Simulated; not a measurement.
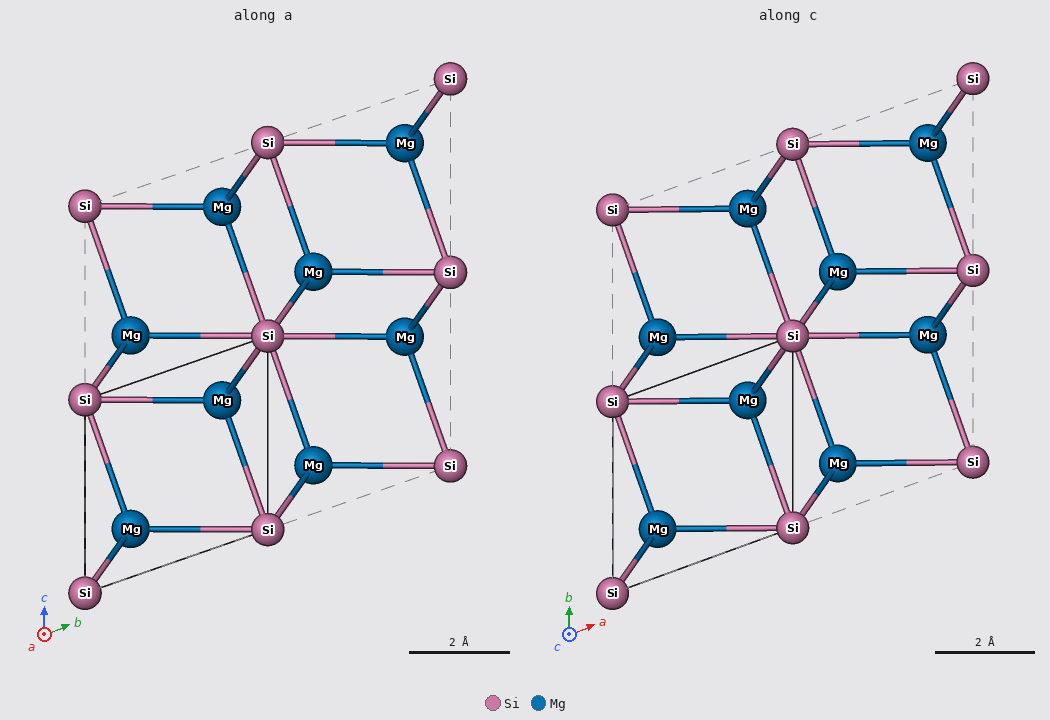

Ball-and-stick drawing of the structure, looking along the a axis and along the c axis. The drawing covers 2×2×2 cells, and the solid lines enclose one simulation cell.

Here is the input:
```yaml
crystal:
  lattice:
    - [0.0, 3.1689631855, 3.2006528173]
    - [3.1689631855, 0.0, 3.2006528173]
    - [3.1689631855, 3.1689631855, 0.0]
  atoms:
    - { symbol: Si, position: [0.0, 0.0, 0.0] }
    - { symbol: Mg, position: [0.25, 0.25, 0.25] }
    - { symbol: Mg, position: [0.75, 0.75, 0.75] }
kpoints:
  mp_grid: { grid: [8, 8, 8] }
  band_path:
    path:
      - [0.0, 0.0, 0.0]
      - [0.5, 0.0, 0.5]
      - [0.625, 0.25, 0.625]
      - [0.375, 0.375, 0.75]
      - [0.5, 0.5, 0.5]
      - [0.5, 0.25, 0.75]
      - [0.0, 0.5, 0.5]
    npoints: 1
hamiltonian:
  xc: pbe
scf:
  occupations: { method: fermi_dirac, width: 0.02 }
  n_extra_bands: 4
output:
  forces: true
  stress: true
  eigenvalues: true
```
Run as:
```sh
dft run input.yaml --threads 2 --pin off --max-ram 29491MiB --backend cpu --events-out ev --progress --plain --runs-dir out
```

The calculation used an electronic-structure code, DFT, PBE, plane waves, PAW, with a 420 eV plane-wave basis, k-points on an 8×8×8 grid, Fermi-Dirac smearing of 0.02 eV, no spin polarisation.

Question: Is it conducting or gapped at this level?

Answer: A semiconductor at this level, with a gap of 0.19 eV, indirect; the smallest direct gap is 1.84 eV.

Question: State the hydrostatic pressure.

Answer: The computed pressure is 0.1 GPa, close to zero.

The structure comes from a structure type filled with these elements by a generator (whether the compound takes this form wasn't checked). The cell was then strained or its atoms displaced on purpose. A calculation with the program used it as input.

Time and hardware: the PBE single point behind this (3 atoms in its input) took 1.4 s on 2 threads of AMD EPYC 7R13 (Zen 3), with a peak memory of 0.49 GiB. The host was shared with other jobs. The program was a development build.
